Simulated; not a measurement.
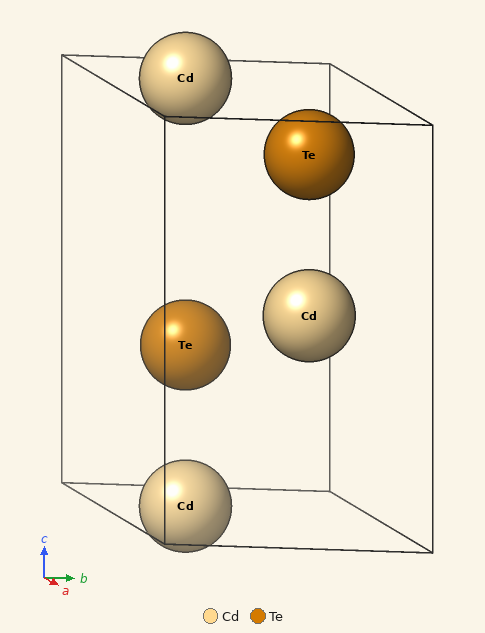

The crystal in a spheres-only representation, seen slightly off an axis. The simulation cell is outlined; an atom on or near a face, edge or corner is repeated at each equivalent position.

```yaml
crystal:
  lattice:
    - [2.26190, 3.91773, 0.00000]
    - [-2.26190, 3.91773, 0.00000]
    - [0.00000, 0.00000, 7.37657]
  atoms:
    - { symbol: Cd, position: [0.33333, 0.33333, 0.00000] }
    - { symbol: Cd, position: [0.66667, 0.66667, 0.50000] }
    - { symbol: Te, position: [0.33333, 0.33333, 0.37679] }
    - { symbol: Te, position: [0.66667, 0.66667, 0.87679] }
```

Computational set-up: unnamed code, DFT, PAW plane waves, PBE, spin-orbit, a kinetic-energy cutoff of 420 eV, 7×7×4 k-mesh, cold smearing of 0.074 eV, no moments seeded, so the run stays non-magnetic, spinor wavefunctions.

### List the Bader charges.

Cd +0.49 e; Te -0.49 e.

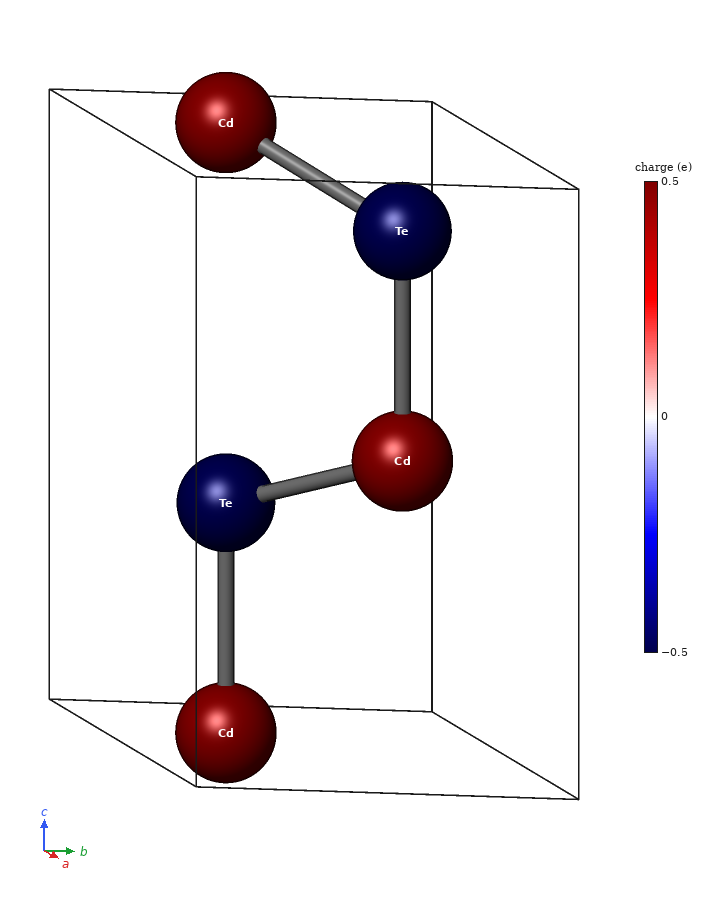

The atoms coloured by those charges.

Where the cell comes from: a generated cell, made by putting these elements into a known structure type (the compound may or may not exist in this form). No relaxation was applied. It was run through an electronic-structure code as a DFT input.

At this level of theory the cell isn't at rest (compressed, at 5 GPa), so its distances can differ from those at equilibrium, the more so the softer the solid.

The run behind this (4 atoms in its input) needed 2.2 min of wall time on 2 threads (processor not recorded). The program was a development build.
